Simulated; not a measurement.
**armchair silicene nanoribbon (N = 3, Cl edges): bands by functional and under strain**

Aim: is the armchair silicene nanoribbon (N = 3, Cl edges) a metal or a semiconductor?

Program: an electronic-structure code. Level of theory: DFT PBE, plane waves, PAW; relaxation of a wire's period, in the first sound run; inputs show where later runs differ. Results are calculated unless marked as measured.

## Step 1: The structure

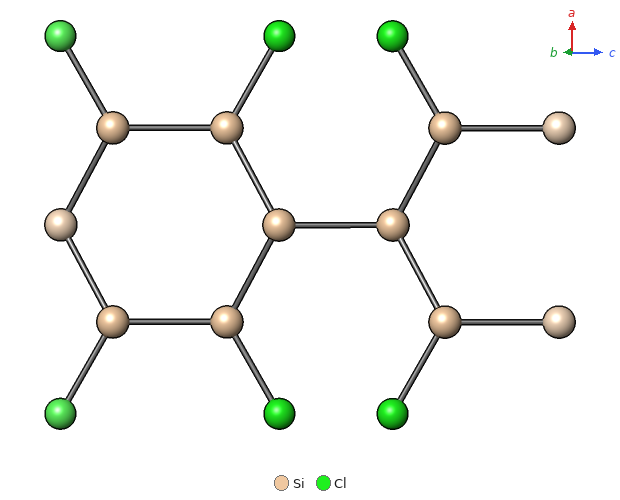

The cell as given, from the side, with the c axis across the page (silicon light orange, chlorine green). Some periodic images of atoms are drawn too.

The cell holds 10 atoms: 6 Si and 4 Cl. Cell: a = 14.586 Å, b = 7.450 Å, c = 6.750 Å, α = 90.0°, β = 90.0°, γ = 90.0°. Vacuum lies along a and b. The structure's axis is c.

## Step 2: Relaxing the period

Band widths follow the bond lengths, so the wire is relaxed first. The atoms and the third cell vector are free; the box across stays fixed as vacuum. A Fermi-Dirac smearing is set since the result may be a metal. The pressure printed is a third of the stress's trace over the whole box, vacuum included; only the stress along the axis is relaxed.

Input file input.yaml:

```yaml
crystal:
  lattice:
    - [14.586, 0.0, 0.0]
    - [0.0, 7.45, 0.0]
    - [0.0, 0.0, 6.75]
  atoms:
    - { symbol: Si, position: [0.366422193, 0.530201342, 0.0] }
    - { symbol: Si, position: [0.633604033, 0.530201342, 0.0] }
    - { symbol: Si, position: [0.366422193, 0.469798658, 0.333333333] }
    - { symbol: Si, position: [0.633604033, 0.469798658, 0.333333333] }
    - { symbol: Cl, position: [0.239956122, 0.469798658, 0.491111111] }
    - { symbol: Cl, position: [0.760070104, 0.469798658, 0.491111111] }
    - { symbol: Si, position: [0.500013113, 0.530201342, 0.5] }
    - { symbol: Si, position: [0.500013113, 0.469798658, 0.833333333] }
    - { symbol: Cl, position: [0.239956122, 0.530201342, 0.842222222] }
    - { symbol: Cl, position: [0.760070104, 0.530201342, 0.842222222] }
kpoints:
  mp_grid: { grid: [1, 1, 12] }
scf:
  occupations: { method: fermi_dirac, width: 0.05 }
hamiltonian:
  xc: pbe
relax:
  cell: { fix: [a, b, alpha, beta, gamma] }
  max_steps: 60
```

On the command line:

```console
$ dft run input.yaml --threads 8 --pin off --max-ram 16384MiB --backend cpu --events-out ev --progress --plain --runs-dir out
```

Numbers of over 12 decimals in the logs are rounded to 6 here.

What it wrote:

```text
Engine: dft, x86_64-unknown-linux-gnu
Pseudopotentials: kind: paw
Pseudopotential: Si, paw, valence charge 4, recommended cutoff 420 eV (normal), Si.paw
Pseudopotential: Cl, paw, valence charge 7, recommended cutoff 420 eV (normal), Cl.paw
Functional definition: PBE
  parameter kappa = 0.804
  parameter beta = 0.066725
  exchange = pbe_x(kappa = kappa, mu = beta*pi^2/3)
  correlation = pbe_c(beta = beta)
Crystal: 10 atoms, lattice volume = 733.493 Å³
Basis set: ecut = 420 eV, 14383 PW (Γ), exchange–correlation on 200×100×96 points (8 copies of the dense FFT grid, shifted against one another)
Bands: 36, of which v1, the nominal top of the filled ones, is band 26 counted from 1 (25 counted from 0)
Symmetry: 4 space group operations
Space group: P2/m (ITA 10), of the structure as read, at distance tolerance 9.0e-5 Å
k-points: 7 of 12
Non-local potential: Si, projectors of the file, l = 0: 2, l = 1: 2, l = 2: 2
Non-local potential: Cl, projectors of the file, l = 0: 2, l = 1: 2, l = 2: 2
PAW form: soft (Blöchl's): semilocal exchange-correlation on the pseudo side does not see the compensation charge
PAW one-centre angular grid: Si, 110 points (default); XC on 64 Gauss nodes
PAW one-centre angular grid: Cl, 110 points (default); XC on 64 Gauss nodes
Initial density: superposition of atomic densities (neutral atoms: chi_scale 0, normalization atom), corrected by the library's trained network
Initial wavefunctions: pseudopotential atomic-orbital guess
Functional: x = pbe(κ = 0.804, μ = 0.219515), c = pbe(β = 0.066725)
SCF iter   1: F=—  HF=-8130.791214 eV  |F-HF|=—  |Δ(HF+E_count)|=         —  Δρ=2.64e-3  dr2=7.90e-2  ethr=1.77e-3  ⟨swp⟩=9.6  Hψ=1572  notcnv=0  defer=3
preconditioner: auto → Resta (q_TF=auto, 1.755 Å⁻¹)  ε∞=2.7  [insulator: Δε(μ)=0.735 eV  Ē_g=7.054 eV  σ=0.050 eV  W_gap=1.00  n_scr=62 (ndim 8)  ℏωp=9.1 eV  f_vac=0.562  D(μ)=0.01/eV (n_scr^D=0)  ε∞_Penn≈2.7  vacuum switching on, ρ_ref=3.6e-3 e/Å³]
SCF iter   2: F=—  HF=-8130.791153 eV  |F-HF|=—  |Δ(HF+E_count)|=   6.10e-5  Δρ=1.22e-3  dr2=1.24e-2  ethr=1.52e-4  ⟨swp⟩=3.7  Hψ=515  notcnv=0  defer=13
SCF iter   3: F=—  HF=-8130.793753 eV  |F-HF|=—  |Δ(HF+E_count)|=   2.60e-3  Δρ=5.31e-4  dr2=2.77e-3  ethr=2.39e-5  ⟨swp⟩=2.9  Hψ=463  notcnv=0  defer=13
SCF iter   4: F=—  HF=-8130.794560 eV  |F-HF|=—  |Δ(HF+E_count)|=   8.07e-4  Δρ=1.11e-4  dr2=1.06e-4  ethr=5.32e-6  ⟨swp⟩=2.7  Hψ=433  notcnv=0  defer=13
SCF iter   5: F=—  HF=-8130.794693 eV  |F-HF|=—  |Δ(HF+E_count)|=   1.33e-4  Δρ=2.88e-5  dr2=1.21e-5  ethr=2.04e-7  ⟨swp⟩=2.1  Hψ=368  notcnv=0  defer=13
SCF iter   6: F=—  HF=-8130.794358 eV  |F-HF|=—  |Δ(HF+E_count)|=   3.35e-4  Δρ=1.17e-5  dr2=2.30e-6  ethr=2.34e-8  ⟨swp⟩=2.0  Hψ=393  notcnv=0  defer=13
SCF iter   7: F=—  HF=-8130.794359 eV  |F-HF|=—  |Δ(HF+E_count)|=   7.75e-7  Δρ=3.09e-6  dr2=1.33e-7  ethr=4.43e-9  ⟨swp⟩=2.0  Hψ=363  notcnv=0  defer=13
SCF iter   8: F=-8130.794359 eV  HF=-8130.794359 eV  |F-HF|=8.80e-9  |Δ(HF+E_count)|=   1.06e-7  Δρ=8.71e-7  dr2=5.69e-9  ethr=1.92e-10  ⟨swp⟩=4.0  Hψ=806  notcnv=0
SCF 1 converged in 8 iterations: F = -8130.794359 eV  dr2 = 5.69e-9
  greatest PAW one-centre occupation: 0.916 electrons in one spin orbital (limit 2), on the Cl atom at site 9 (counted from 0), in its partial waves of l = 0
relax step   1: F+E_penalty+E_count = -8130.79435901 eV  Δ(F+E_penalty+E_count) = +0.000e0 eV  max|allowed force component| = 4.152e0 eV/Å  Δτ_max = 0.0000 Å  P = +0.341 GPa  Ω = 733.493 Å³  fix = [a, b, alpha, beta, gamma]  reactions: a -2.548, b +0.441 GPa; alpha -0.867 GPa/rad  (8 SCF iters, dr2 threshold 1.00e-7 eV, accepted)
Crystal: 10 atoms, lattice volume = 746.024 Å³
Basis set: ecut = 420 eV, 14587 PW (Γ), exchange–correlation on 200×100×96 points (8 copies of the dense FFT grid, shifted against one another)
Initial density: handed on by an earlier stage of this run
Initial wavefunctions: those handed on with the density
iter 1 solved again at ethr=5.17e-4 eV; its pass at ethr=3.10e-3 eV (dr2=2.69e-1 eV) is discarded
SCF iter   1: F=—  HF=-8133.009517 eV  |F-HF|=—  |Δ(HF+E_count)|=         —  Δρ=7.16e-3  dr2=2.76e-1  ethr=5.17e-4  ⟨swp⟩=2.0  Hψ=1692  notcnv=0
preconditioner: auto → Resta (q_TF=auto, 1.750 Å⁻¹)  ε∞=2.5  [insulator: Δε(μ)=0.676 eV  Ē_g=7.246 eV  σ=0.050 eV  W_gap=1.00  n_scr=62 (ndim 8)  ℏωp=9.0 eV  f_vac=0.561  D(μ)=0.01/eV (n_scr^D=0)  ε∞_Penn≈2.5  vacuum switching on, ρ_ref=3.8e-3 e/Å³]
SCF iter   2: F=—  HF=-8132.971237 eV  |F-HF|=—  |Δ(HF+E_count)|=   3.83e-2  Δρ=3.24e-3  dr2=4.63e-2  ethr=5.17e-4  ⟨swp⟩=3.0  Hψ=432  notcnv=0
SCF iter   3: F=—  HF=-8132.970945 eV  |F-HF|=—  |Δ(HF+E_count)|=   2.92e-4  Δρ=1.31e-3  dr2=1.07e-2  ethr=8.91e-5  ⟨swp⟩=3.3  Hψ=459  notcnv=0
SCF iter   4: F=—  HF=-8132.970544 eV  |F-HF|=—  |Δ(HF+E_count)|=   4.01e-4  Δρ=1.68e-4  dr2=3.18e-4  ethr=2.06e-5  ⟨swp⟩=2.6  Hψ=439  notcnv=0
SCF iter   5: F=—  HF=-8132.970277 eV  |F-HF|=—  |Δ(HF+E_count)|=   2.68e-4  Δρ=6.74e-5  dr2=6.36e-5  ethr=6.12e-7  ⟨swp⟩=2.4  Hψ=390  notcnv=0
SCF iter   6: F=—  HF=-8132.970285 eV  |F-HF|=—  |Δ(HF+E_count)|=   8.14e-6  Δρ=2.83e-5  dr2=6.54e-6  ethr=1.22e-7  ⟨swp⟩=2.1  Hψ=315  notcnv=0
SCF iter   7: F=-8132.970289 eV  HF=-8132.970289 eV  |F-HF|=1.47e-7  |Δ(HF+E_count)|=   3.95e-6  Δρ=4.96e-6  dr2=2.63e-7  ethr=1.92e-9  ⟨swp⟩=5.0  Hψ=966  notcnv=0
SCF 2 converged in 7 iterations: F = -8132.970289 eV  dr2 = 2.63e-7
  greatest PAW one-centre occupation: 0.912 electrons in one spin orbital (limit 2), on the Cl atom at site 9 (counted from 0), in its partial waves of l = 0
relax step   2: F+E_penalty+E_count = -8132.97028904 eV  Δ(F+E_penalty+E_count) = -2.176e0 eV  max|allowed force component| = 1.296e0 eV/Å  Δτ_max = 0.1942 Å  P = +0.233 GPa  Ω = 746.024 Å³  energy of the carried Pulay correction = -2.962e-4 eV  fix = [a, b, alpha, beta, gamma]  reactions: a -0.823, b +0.360 GPa; alpha -0.203 GPa/rad  (7 SCF iters, dr2 threshold 1.00e-6 eV, accepted)
Crystal: 10 atoms, lattice volume = 749.491 Å³
Basis set: ecut = 420 eV, 14675 PW (Γ), exchange–correlation on 200×100×96 points (8 copies of the dense FFT grid, shifted against one another)
iter 1 solved again at ethr=1.47e-4 eV; its pass at ethr=3.10e-3 eV (dr2=7.62e-2 eV) is discarded
SCF iter   1: F=—  HF=-8133.400374 eV  |F-HF|=—  |Δ(HF+E_count)|=         —  Δρ=3.79e-3  dr2=8.01e-2  ethr=1.47e-4  ⟨swp⟩=3.1  Hψ=1472  notcnv=0
preconditioner: auto → Resta (q_TF=auto, 1.749 Å⁻¹)  ε∞=2.5  [insulator: Δε(μ)=0.677 eV  Ē_g=7.297 eV  σ=0.050 eV  W_gap=1.00  n_scr=62 (ndim 8)  ℏωp=9.0 eV  f_vac=0.561  D(μ)=0.01/eV (n_scr^D=0)  ε∞_Penn≈2.5  vacuum switching on, ρ_ref=3.9e-3 e/Å³]
SCF iter   2: F=—  HF=-8133.388201 eV  |F-HF|=—  |Δ(HF+E_count)|=   1.22e-2  Δρ=1.73e-3  dr2=1.42e-2  ethr=1.47e-4  ⟨swp⟩=2.4  Hψ=395  notcnv=0
SCF iter   3: F=—  HF=-8133.387359 eV  |F-HF|=—  |Δ(HF+E_count)|=   8.42e-4  Δρ=6.91e-4  dr2=3.62e-3  ethr=2.72e-5  ⟨swp⟩=2.1  Hψ=400  notcnv=0
SCF iter   4: F=—  HF=-8133.386987 eV  |F-HF|=—  |Δ(HF+E_count)|=   3.72e-4  Δρ=8.97e-5  dr2=7.96e-5  ethr=6.97e-6  ⟨swp⟩=2.1  Hψ=384  notcnv=0
SCF iter   5: F=—  HF=-8133.386670 eV  |F-HF|=—  |Δ(HF+E_count)|=   3.17e-4  Δρ=3.75e-5  dr2=1.93e-5  ethr=1.53e-7  ⟨swp⟩=2.1  Hψ=412  notcnv=0
SCF iter   6: F=—  HF=-8133.386671 eV  |F-HF|=—  |Δ(HF+E_count)|=   1.61e-6  Δρ=1.35e-5  dr2=2.29e-6  ethr=3.72e-8  ⟨swp⟩=3.0  Hψ=424  notcnv=0
SCF iter   7: F=-8133.386672 eV  HF=-8133.386672 eV  |F-HF|=7.07e-9  |Δ(HF+E_count)|=   5.75e-7  Δρ=2.44e-6  dr2=9.43e-8  ethr=1.92e-9  ⟨swp⟩=4.3  Hψ=820  notcnv=0
SCF 3 converged in 7 iterations: F = -8133.386672 eV  dr2 = 9.43e-8
relax step   3: F+E_penalty+E_count = -8133.38667198 eV  Δ(F+E_penalty+E_count) = -4.164e-1 eV  max|allowed force component| = 5.732e-1 eV/Å  Δτ_max = 0.0966 Å  P = +0.413 GPa  Ω = 749.491 Å³  energy of the carried Pulay correction = -3.773e-4 eV  fix = [a, b, alpha, beta, gamma]  reactions: a +0.082, b +0.320 GPa; alpha -0.061 GPa/rad  (7 SCF iters, dr2 threshold 1.00e-6 eV, accepted)
[...]
relax step   4: F+E_penalty+E_count = -8133.62328415 eV  Δ(F+E_penalty+E_count) = -2.366e-1 eV  max|allowed force component| = 1.188e-1 eV/Å  Δτ_max = 0.2000 Å  P = +0.056 GPa  Ω = 758.403 Å³  energy of the carried Pulay correction = -5.840e-4 eV  fix = [a, b, alpha, beta, gamma]  reactions: a -0.104, b +0.257 GPa; alpha -0.063 GPa/rad  (7 SCF iters, dr2 threshold 1.00e-6 eV, accepted)
[...]
relax step   5: F+E_penalty+E_count = -8133.48494094 eV  Δ(F+E_penalty+E_count) = +1.383e-1 eV  max|allowed force component| = 3.417e-1 eV/Å  Δτ_max = 0.1322 Å  P = +0.557 GPa  Ω = 757.906 Å³  energy of the carried Pulay correction = -5.725e-4 eV  fix = [a, b, alpha, beta, gamma]  (7 SCF iters, dr2 threshold 8.83e-7 eV, rejected (line search))
[...]
relax step   6: F+E_penalty+E_count = -8133.63198423 eV  Δ(F+E_penalty+E_count) = -8.700e-3 eV  max|allowed force component| = 2.921e-2 eV/Å  Δτ_max = 0.0316 Å  P = +0.076 GPa  Ω = 760.612 Å³  energy of the carried Pulay correction = -6.349e-4 eV  fix = [a, b, alpha, beta, gamma]  reactions: a -0.020, b +0.232 GPa; alpha +0.001 GPa/rad  (10 SCF iters, accepted)
[...]
relax step   7: F+E_penalty+E_count = -8133.63227111 eV  Δ(F+E_penalty+E_count) = -2.869e-4 eV  max|allowed force component| = 4.684e-3 eV/Å  Δτ_max = 0.0103 Å  P = +0.079 GPa  Ω = 761.167 Å³  energy of the carried Pulay correction = -6.476e-4 eV  fix = [a, b, alpha, beta, gamma]  reactions: a -0.003, b +0.234 GPa; alpha -0.002 GPa/rad  (6 SCF iters, dr2 threshold 5.33e-8 eV, accepted)
Initial wavefunctions: pseudopotential atomic-orbital guess (no wavefunctions were taken with the density)
iter 1 solved again at ethr=1.42e-6 eV; its pass at ethr=3.10e-3 eV (dr2=7.39e-4 eV) is discarded
SCF iter   1: F=—  HF=-8133.633512 eV  |F-HF|=—  |Δ(HF+E_count)|=         —  Δρ=1.96e-5  dr2=2.55e-7  ethr=1.42e-6  ⟨swp⟩=3.6  Hψ=2315  notcnv=0
eigensolver tolerance schedule: the retry pair's looser diagonalisation over-reported the residual by 2900.69 of it (diagonalisation noise at an unbounded share of the residual, at the tolerance the schedule requests for it); recorded, not acted on — ethr = c·dr2/N_el stays at c = 1.0e-1
preconditioner: auto → Resta (q_TF=auto, 1.744 Å⁻¹)  ε∞=2.5  [insulator: Δε(μ)=0.693 eV  Ē_g=7.224 eV  σ=0.050 eV  W_gap=1.00  n_scr=62 (ndim 8)  ℏωp=8.9 eV  f_vac=0.560  D(μ)=0.02/eV (n_scr^D=0)  ε∞_Penn≈2.5  vacuum switching on, ρ_ref=3.8e-3 e/Å³]
SCF iter   2: F=—  HF=-8133.633409 eV  |F-HF|=—  |Δ(HF+E_count)|=   1.03e-4  Δρ=1.02e-5  dr2=7.27e-8  ethr=4.90e-10  ⟨swp⟩=3.0  Hψ=618  notcnv=0
SCF iter   3: F=—  HF=-8133.633425 eV  |F-HF|=—  |Δ(HF+E_count)|=   1.60e-5  Δρ=1.19e-6  dr2=1.43e-8  ethr=1.40e-10  ⟨swp⟩=2.7  Hψ=507  notcnv=0
SCF iter   4: F=—  HF=-8133.633425 eV  |F-HF|=—  |Δ(HF+E_count)|=   1.18e-7  Δρ=3.68e-7  dr2=8.08e-10  ethr=2.75e-11  ⟨swp⟩=2.0  Hψ=374  notcnv=0
SCF iter   5: F=—  HF=-8133.633425 eV  |F-HF|=—  |Δ(HF+E_count)|=  7.15e-10  Δρ=2.03e-7  dr2=1.79e-10  ethr=1.55e-12  ⟨swp⟩=2.0  Hψ=382  notcnv=0
SCF iter   6: F=-8133.633425 eV  HF=-8133.633425 eV  |F-HF|=1.26e-10  |Δ(HF+E_count)|=   2.07e-9  Δρ=4.93e-8  dr2=1.67e-11  ethr=1.00e-12  ⟨swp⟩=5.0  Hψ=887  notcnv=0
SCF 8 converged in 6 iterations: F = -8133.633425 eV  dr2 = 1.67e-11
relax step   8: F+E_penalty+E_count = -8133.63342516 eV  Δ(F+E_penalty+E_count) = -1.154e-3 eV  max|allowed force component| = 4.993e-3 eV/Å  Δτ_max = 0.0000 Å  P = +0.082 GPa  Ω = 761.167 Å³  fix = [a, b, alpha, beta, gamma]  reactions: a -0.002, b +0.235 GPa; alpha -0.002 GPa/rad  stress off target by 1.36e-2 GPa on what of the cell is left free  SCF on the basis re-selected at this cell (its energy is not comparable with the rows above)  (6 SCF iters)
basis re-selected at this cell: Δ(F+E_penalty+E_count) = -1.154e-3 eV, ΔP = +0.003 GPa vs the last step (what re-selecting the basis moved, of the pressure what is left beyond the Pulay correction that the steps carried, after the strain that the cell walked since its last selection, with what the two solves' SCF thresholds leave and, on support functions, any second-order correction that the steps lacked; it is no m [...]
SCF converged after 6 iterations
Free energy (F): -8133.633425 eV
Harris-Foulkes:  -8133.633425 eV  (|F-HF|=1.26e-10)
Internal energy: -8133.632987 eV  (E = F + TS)
E sigma→0 (E₀):  -8133.633206 eV
Entropy (-TS):   -0.000438 eV (-0.044 meV/atom)
Fermi energy:    -2.079398 eV
--- Per-component energies (eV) ---
  E_band       = -434.540933
  E_kinetic    = 876.254998
  E_local      = -4222.225166  (includes V_loc(G=0)·N_el)
  E_nonlocal   = 269.858900
  E_hartree    = 1700.004874
  E_xc         = -752.187807
  E_vxc        = -757.931126  (∫ρ·V_xc dr)
  E_paw        = -5711.997825  (= ΣΔE_a)
  E_vpaw       = -0.508739  (= ΣTr[D̂ρ^β])
  E_aug_tail   = 0.000401  (compensation charges beyond the density's cutoff)
  E_ewald      = -293.341361
  E_smearing   = -0.000438  (= −TS)
  E_closure    = 0.000000  (closes the sum)
  Σ components = -8133.633425   (vs F -8133.633425, Δ=0.00e0)
--- Forces (eV/Å), atoms counted from 1 ---
  atom   1  Si     0.00107375     0.00004838    -0.00047103
  atom   2  Si    -0.00107375     0.00004838    -0.00047103
  atom   3  Si     0.00107375    -0.00004838     0.00047103
  atom   4  Si    -0.00107375    -0.00004838     0.00047103
  atom   5  Cl     0.00129776     0.00118344    -0.00143899
  atom   6  Cl    -0.00129776     0.00118344    -0.00143899
  atom   7  Si     0.00000000    -0.00364422     0.00499305
  atom   8  Si     0.00000000     0.00364422    -0.00499305
  atom   9  Cl     0.00129776    -0.00118344     0.00143899
  atom  10  Cl    -0.00129776    -0.00118344     0.00143899
  max |Σ_I F_I| component: 2.17e-19 eV/Å
--- Stress (GPa, compression-positive) ---
       -0.002036       0.000000      -0.000000
        0.000000       0.234604       0.001784
       -0.000000       0.001784       0.013559
  P = ⅓ Tr σ = 0.0820 GPa (0.820 kbar)
--- Relaxed structure (7 steps of the walk, 6 accepted, 1 SCFs on fresh bases) ---
  F+E_penalty+E_count = -8133.63342516 eV   max|allowed force component| = 4.993e-3 eV/Å   (the final SCF, on the basis selected at the relaxed cell)
  cell:  # Å, volume = 761.1671 Å³
    - [14.586, 0.0, 0.0]
    - [0.0, 7.45, 0]
    - [0.0, 0, 7.004668]
  atoms:
    - { symbol: Si, position: [0.380263, 0.555964, 0.014691] }
    - { symbol: Si, position: [0.619764, 0.555964, 0.014691] }
    - { symbol: Si, position: [0.380263, 0.444036, 0.318642] }
    - { symbol: Si, position: [0.619764, 0.444036, 0.318642] }
    - { symbol: Cl, position: [0.248877, 0.449415, 0.428838] }
    - { symbol: Cl, position: [0.751149, 0.449415, 0.428838] }
    - { symbol: Si, position: [0.500013113, 0.542235, 0.505000] }
    - { symbol: Si, position: [0.500013113, 0.457765, 0.828334] }
    - { symbol: Cl, position: [0.248877, 0.550585, 0.904495] }
    - { symbol: Cl, position: [0.751149, 0.550585, 0.904495] }
```

Elapsed: 9.9 s, on 8 threads of Intel Xeon 6975P-C (Granite Rapids), shared host; peak memory 1.5 GiB; 63 s of CPU time.

The steps of the relaxation:

```csv
step,energy less that of the first step (eV),largest force component (eV/Å),pressure (GPa),volume (Å³)
1,0.0000,4.1518,0.34,733.49
2,-2.1759,1.2958,0.23,746.02
3,-2.5923,0.5732,0.41,749.49
4,-2.8289,0.1188,0.06,758.40
5,-2.6906,0.3417,0.56,757.91
6,-2.8376,0.0292,0.08,760.61
7,-2.8379,0.0047,0.08,761.17
8*,-2.8391,0.0050,0.08,761.17
```

Relaxation steps marked * repeat the geometry before them on a plane-wave basis chosen anew for their cell, so energy and pressure can jump there. Relaxation step 5 was tried and not accepted.

The run keeps the 4 symmetry operations that it works with, so distortions that break them were not tested.

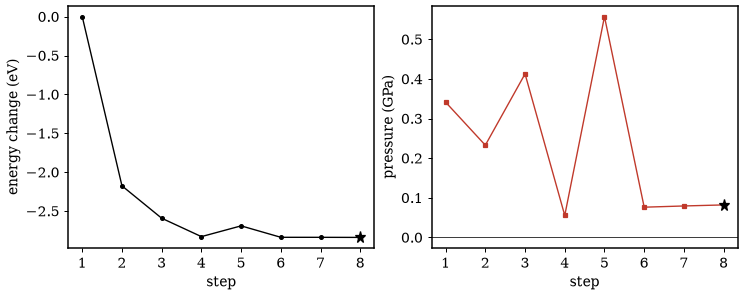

Energy and pressure along the relaxation. Stars mark steps on a basis chosen anew.

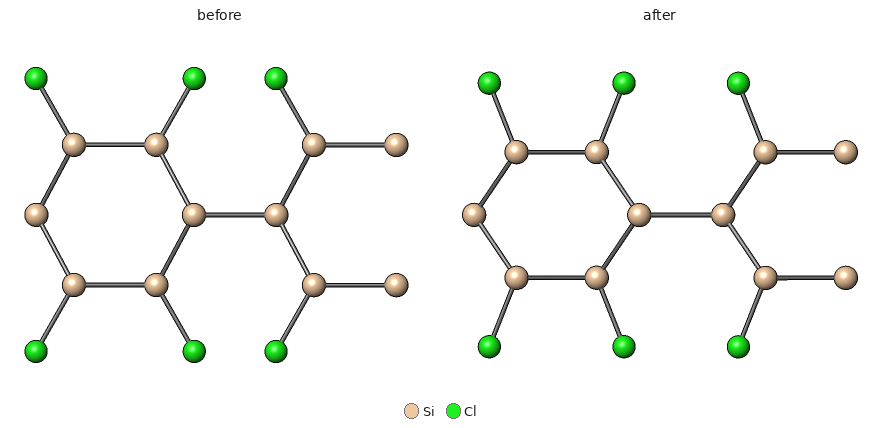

Before and after, at one scale.

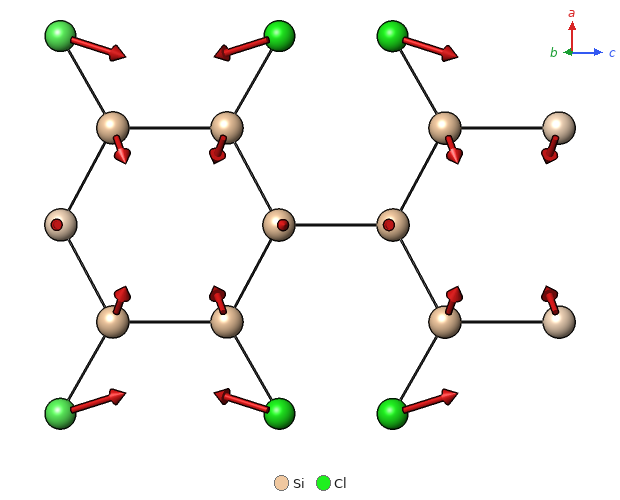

Displacements in the relaxation, exaggerated, measured against the changing cell; the longest in the cell stands for 0.48 Å. Some periodic images of atoms are drawn too.

```csv
cell as run,before,after,change
c (Å),6.750,7.005,+3.8 %
```

The atoms that moved most (Å, along periodic axes as changes of fractional coordinates times the final cell, across vacuum about the mean position):

```csv
atom,dx,dy,dz,length
Cl5,0.130,-0.152,-0.436,0.480
Cl6,-0.130,-0.152,-0.436,0.480
Cl9,0.130,0.152,0.436,0.480
Cl10,-0.130,0.152,0.436,0.480
Si2,-0.202,0.192,0.103,0.297
Si4,-0.202,-0.192,-0.103,0.297
Si3,0.202,-0.192,-0.103,0.297
Si1,0.202,0.192,0.103,0.297
```

This step gave:

* energy at zero smearing: -8133.6332 eV
* cell length along the wire: 7.005 Å

The cell's length comes to 7.005 Å with spin left out.

[end of part 1 of 3]

[Logs are printed without paths, hosts, clocks, repeated set-up lines and the standing remarks that a program may print on its own settings, such as how far it seeks lower states.]

[Hosts, paths, dates, database ids (printed as entryN), source tags and the programs' standing remarks are cut or masked in the printed files.]
